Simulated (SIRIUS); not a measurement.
System: BeTe, space group Fm-3m (No. 225) (cell built by us, not taken from a database).

Starting cell:
```yaml
crystal:
  lattice:
    - [0.00000, 2.68031, 2.68031]
    - [2.68031, 0.00000, 2.68031]
    - [2.68031, 2.68031, 0.00000]
  atoms:
    - { symbol: Be, position: [0.50000, 0.50000, 0.50000] }
    - { symbol: Te, position: [0.00000, 0.00000, 0.00000] }
```

Method: all-electron LAPW DFT, no spin polarisation; energies at scaled volumes of the given cell, shape and fractions fixed, counted from the fit's minimum, third-order Birch-Murnaghan fit (SIRIUS 7.12.0). Level: PBE.

k mesh 9×9×9; occupations Fermi–Dirac; smearing width 0.05 eV; potentials all electron FP LAPW; program settings basis apw+lo standard, gk cutoff 3.42 1/bohr, pw cutoff 20 1/bohr.

Describe the result: the energy against volume. The volume takes the values 18.10, 18.49, 18.87, 19.26, 19.64, 20.03, 20.41 Å³/atom.

A third-order Birch–Murnaghan fit gives V0 = 19.23 Å³/atom, B0 = 66.9 GPa and B′ = 3.7. The energy is 15.26 meV/atom at volume 18.10 Å³/atom and 13.76 meV/atom at 20.41 Å³/atom; the lowest computed point is at volume 19.26 Å³/atom (−0.02 meV/atom).

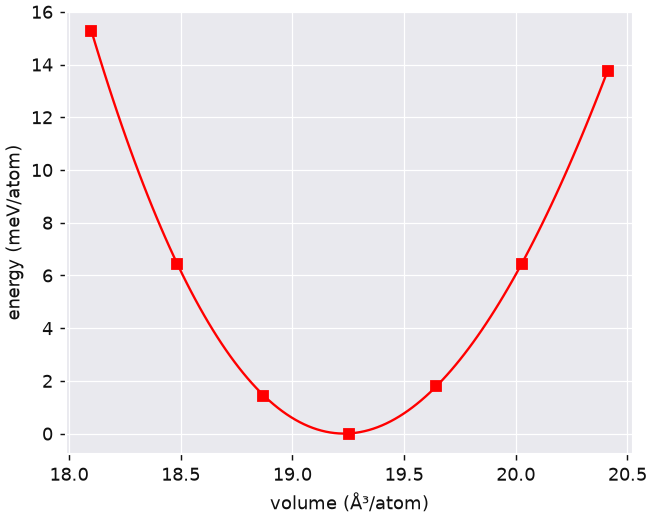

The PBE equation of state behind this (2 atoms in its input) took 4.9 min (wall time) on one thread of Arm Neoverse V1. The host was shared, so the time is rough.
